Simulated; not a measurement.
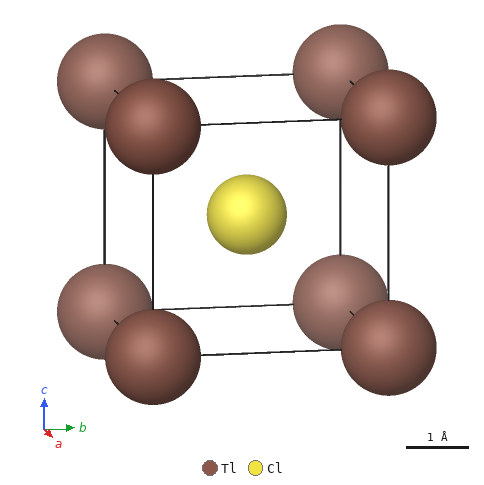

View slightly off an axis, drawn as a spheres-only model. The wireframe shows the unit cell.

TlCl, a = 3.934 Å, b = 3.934 Å, c = 3.839 Å, α = 90.00°, β = 90.00°, γ = 90.00°. Strictly the space group is P4/mmm (No. 123, within 0.01 Å). It is a distorted form of a primitive cubic structure, space group Pm-3m (No. 221) within 0.25 Å: caesium chloride (CsCl, B2) type. Origin of the cell: a structure type filled with these elements by a generator (whether the compound takes this form wasn't checked). The cell was then strained or its atoms displaced on purpose. It was the input of a calculation with the program.

This one geometry was computed with an electronic-structure code (DFT, plane waves, PAW) at three levels of theory: HSE06, r2SCAN and PBE. It was relaxed with r2SCAN and then strained.

Question: How does the band gap change with the level of theory?

Answer: PBE: a gap of 2.09 eV, indirect; r2SCAN: a gap of 2.51 eV, indirect; HSE06: a gap of 2.87 eV, indirect.

Question: Collect the results in a table.

Answer:
| level | cutoff (eV) | k-mesh of the run's cell | gap (eV) | pressure (GPa) |
| --- | --- | --- | --- | --- |
| HSE06 | 420 | 4×4×4 | 2.87 | -0.3 |
| r2SCAN | 500 | 6×6×6 | 2.51 | -1.2 |
| PBE | 420 | 6×6×6 | 2.09 | 0.0 |

Gaps are taken on the k-mesh, the band path or extra points of each run.

Wall times with 2 atoms in the input: PBE single point, 0.91 s; r2SCAN single point, 1.7 s; HSE06 single point, 12 s. They ran on 4 threads (processor not recorded). Each time covers all that its run computed. The program was a development build.
